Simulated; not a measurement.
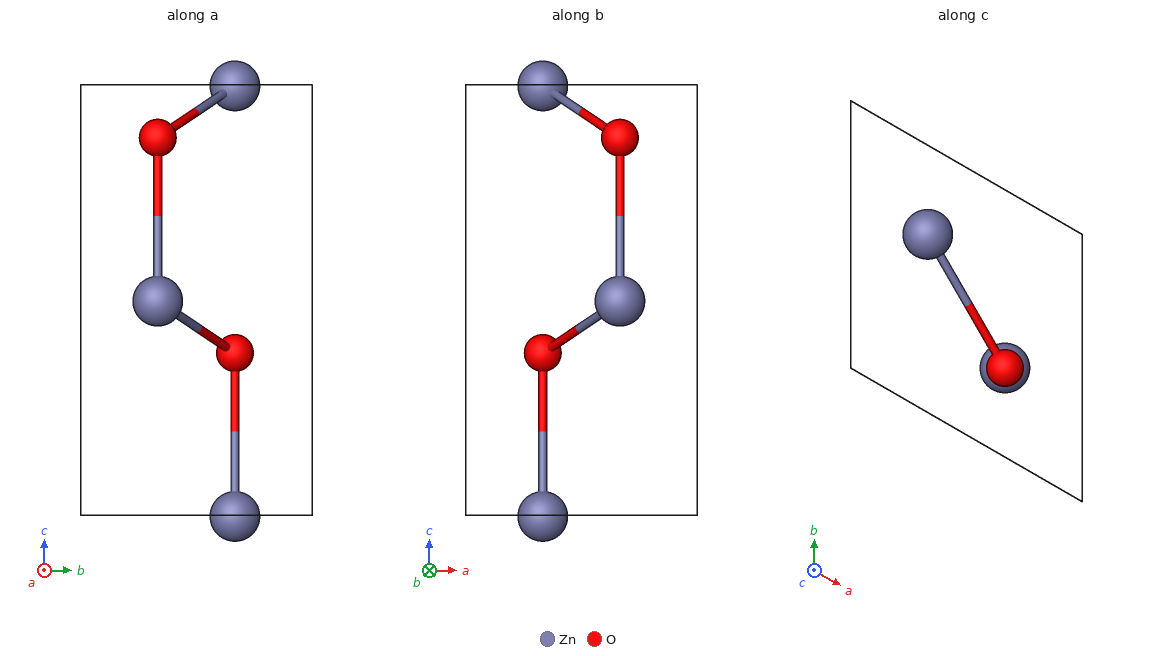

A ball-and-stick rendering, viewed along the a axis, along the b axis and along the c axis. The wireframe shows the conventional unit cell.

Lattice parameters: a = 3.171 Å, b = 3.171 Å, c = 5.107 Å, α = 90.00°, β = 90.00°, γ = 120.00°.

**Turn the picture into a table of Wyckoff sites, with free fractional coordinates to two decimals.**

Space group P6_3mc (No. 186).
```csv
atom,site,x,y,z
Zn,2b,0.3333,0.6667,0.00
O,2b,0.3333,0.6667,0.38
```

Its origin is a structure type filled with these elements by a generator (whether the compound takes this form wasn't checked). The cell was then strained or its atoms displaced on purpose. It went into a calculation with the program.

At this level of theory the cell isn't at rest (compressed, at 10 GPa), so its distances can differ from those at equilibrium, the more so the softer the solid.

Time and hardware: the r2SCAN single point behind this (4 atoms in its input) took 9.2 s of wall time on 2 threads (processor not recorded). The program was a development build.
